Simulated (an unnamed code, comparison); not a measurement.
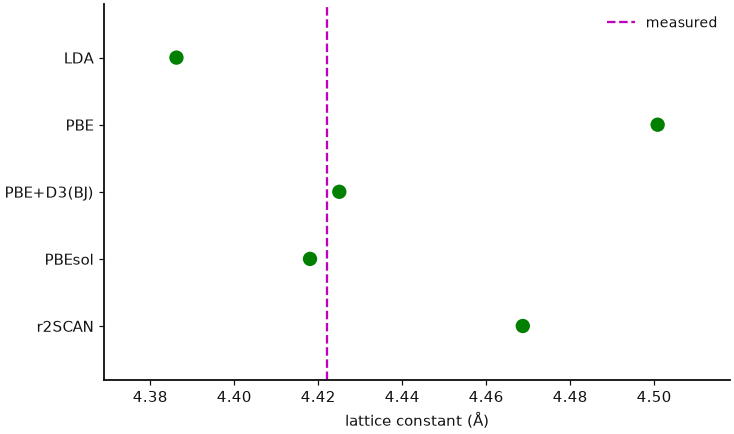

Lattice constant a (I4/mmm, standard setting) by several levels of theory beside the measured value for LaAu₂Ge₂ (ThCr2Si2-type tetragonal), space group I4/mmm (No. 139).

The measurement: powder XRD, Rietveld; crushed Bi-flux grown single crystals.

Settings: LDA: 420 eV, k mesh 12×12×12, own relaxed cell; PBE: 420 eV, k mesh 12×12×12, own relaxed cell; PBE+D3(BJ): 420 eV, k mesh 12×12×12, own relaxed cell; PBEsol: 420 eV, k mesh 12×12×12, own relaxed cell; r2SCAN: 500 eV, k mesh 12×12×12, own relaxed cell.

The measured value is 4.422 Å. Nearest: PBE+D3(BJ). From nearest to farthest: PBE+D3(BJ) 4.425 (+0.1 %); PBEsol 4.418 (−0.1 %); LDA 4.386 (−0.8 %); r2SCAN 4.469 (+1.1 %); PBE 4.501 (+1.8 %) (values in Å). The measurement lies within the span of the levels: LDA falls short and PBE overshoots, the usual pattern of over- and underbinding.

How it was computed, with the unnamed code: density functional and related methods for the ideal system with static nuclei, beside a published experiment.

- measurement temperature: 300 K

Note: about the measurement: room-temperature value; crushed flux-grown crystals, Bi flux traces possible; about the measurement and the calculation: same tetragonal axis in the same setting; measured at 300 K, computed with static nuclei.

Notes kept with the whole set of runs made for this paper; some concern runs or levels that aren't shown here:
- Cells, moduli and phonons were computed without spin-orbit coupling.

Wall times with 5 atoms in the input, where recorded: PBE single point, 8.1 s; PBE+D3(BJ) cell relaxation, 2 min; LDA cell relaxation, 2.1 min; PBE cell relaxation, 2.1 min; PBEsol cell relaxation, 2.3 min; r2SCAN cell relaxation, 3.4 min. They ran on 2 threads of Intel Xeon Platinum 8259CL (Skylake/Cascade Lake). This isn't a like-for-like benchmark. The hosts were shared, and the unnamed code was a development build.
